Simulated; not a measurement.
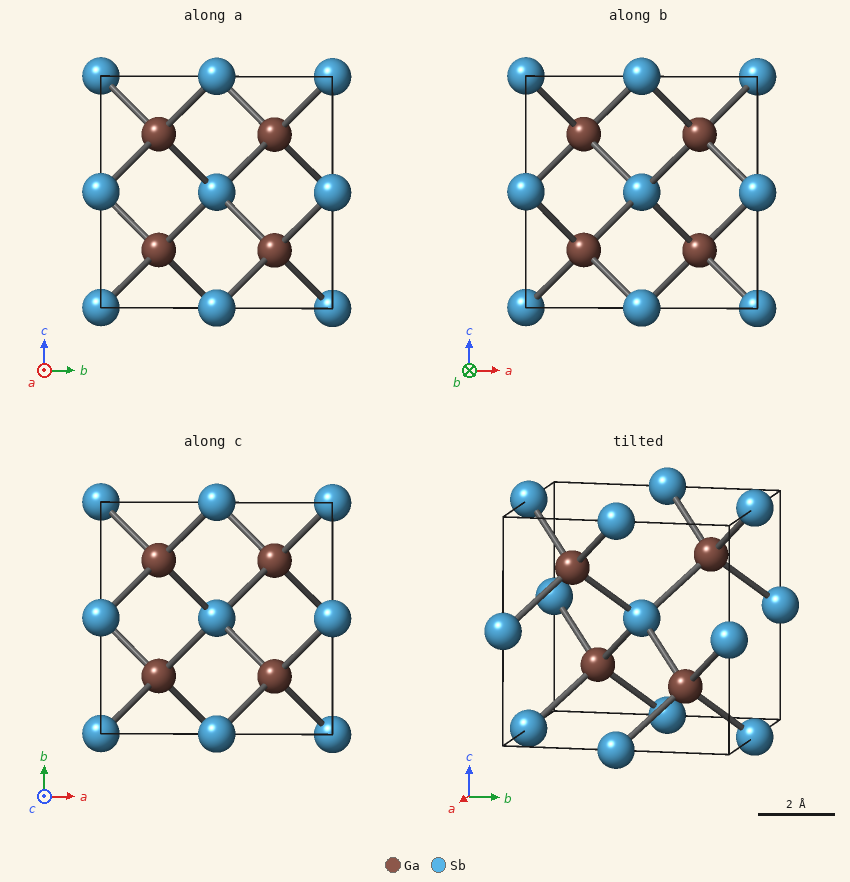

We look at a ball-and-stick model of the crystal along the a axis, along the b axis, along the c axis and slightly off an axis. The lines enclose the drawn cell (a repeat of the simulation cell); boundary atoms appear with their images.

Lattice parameters: a = 6.120 Å, b = 6.120 Å, c = 6.120 Å, α = 90.22°, β = 90.22°, γ = 90.22°. Put a along x and b in the xy plane.

Transcribe the picture into a POSCAR file.

Answer.
```
Ga Sb
1.0
     6.120    0.000    0.000
    -0.024    6.120    0.000
    -0.024   -0.024    6.120
Ga Sb
4 4
Direct
  0.2500 0.2500 0.2500
  0.7500 0.7500 0.2500
  0.7500 0.2500 0.7500
  0.2500 0.7500 0.7500
  0.5005 0.0005 0.0005
  0.0005 0.5005 0.0005
  0.0005 0.0005 0.5005
  0.5005 0.5005 0.5005
```

It goes back to a structure type filled with these elements by a generator (whether the compound takes this form wasn't checked). The cell was then strained or its atoms displaced on purpose. It was the input of a calculation with the program.

Timing: the PBE single point behind this (2 atoms in its input) took 1.3 s on 4 threads (processor not recorded). Command: `dft run input.yaml --threads 4 --pin off --max-ram 3686MiB --backend cpu --events-out ev --progress --plain --runs-dir out`. The program was a development build.
